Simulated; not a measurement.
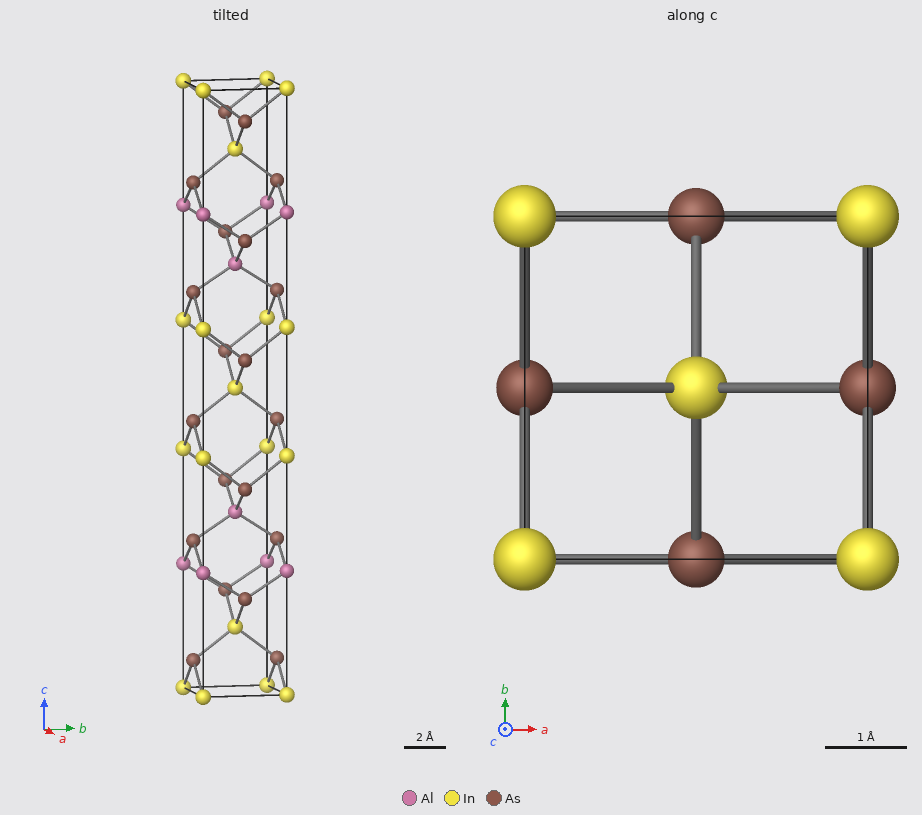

View slightly off an axis and along the c axis, drawn as a ball-and-stick model. Thin lines show the conventional unit cell, with boundary atoms drawn in all their periodic places. Cell: a = 4.24 Å, b = 4.24 Å, c = 30.07 Å, α = 90.00°, β = 90.00°, γ = 90.00°.

Provenance: a structure type filled with these elements by a generator (whether the compound takes this form wasn't checked). Earlier steps of the study, as a rule a relaxation of our own, may have changed the cell and positions, so they can lie some per cent off the listed ones. It was run through an electronic-structure code as a DFT input.

Caption:

Answer. The formula is Al₂In₃As₅. Space group: I-4m2 (No. 119). Lattice: body-centred tetragonal. Atoms per cell: 20 (4 Al, 6 In, 10 As). The Al atoms are each bonded to four As in a tetrahedral arrangement at about 2.5 Å. Each In atom has four As in a tetrahedral arrangement at about 2.7 Å around it. As takes three kinds of site: 2d with four Al in a tetrahedral arrangement at about 2.5 Å; 4f with two Al and two In in a tetrahedral arrangement (about 2.5 Å to Al, 2.7 Å to In); 4f with four In in a tetrahedral arrangement at about 2.7 Å. The bonds build a three-dimensional framework.

Method: DFT PBEsol, scalar-relativistic, plane waves, PAW; plane waves up to 420 eV, k-points about 0.17 Å⁻¹ apart, Gaussian smearing of 0.01 eV, no spin polarisation.

Does it come out as a metal, or with a gap?

Answer. A semiconductor at this level, with a gap of 0.11 eV, direct.

State the Bader charges by element.

Answer. Al +1.88 e; In +0.71 e; As -1.86 to -0.71 e.

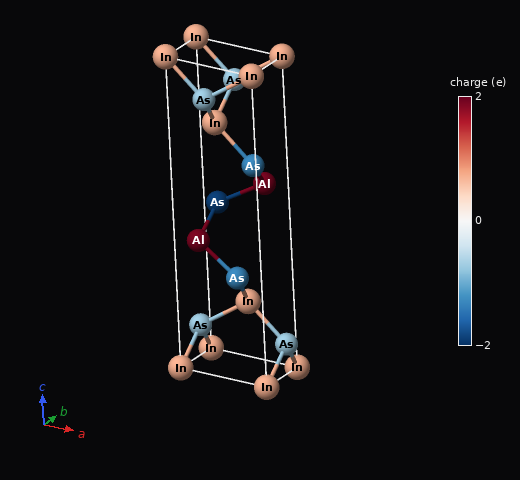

The atoms coloured by those charges. The run's cell of 10 atoms is drawn in a reduced setting, so axes and origin can differ from the first picture.

Is this an equilibrium geometry for the method given?

Answer. No. The largest force is 0.09 eV/Å, on As. The pressure is -2.3 GPa, so the cell would contract.

Run time: the PBEsol single point behind this (10 atoms in its input) took 8.1 min of wall time on 4 threads of Arm Neoverse V2, with a peak memory of 4.2 GiB. Launch command: `dft run input.yaml --threads 4 --pin off --max-ram 8192MiB --backend cpu --events-out ev --progress --plain --runs-dir out`. The host was shared, so the time is rough. The program was a development build.
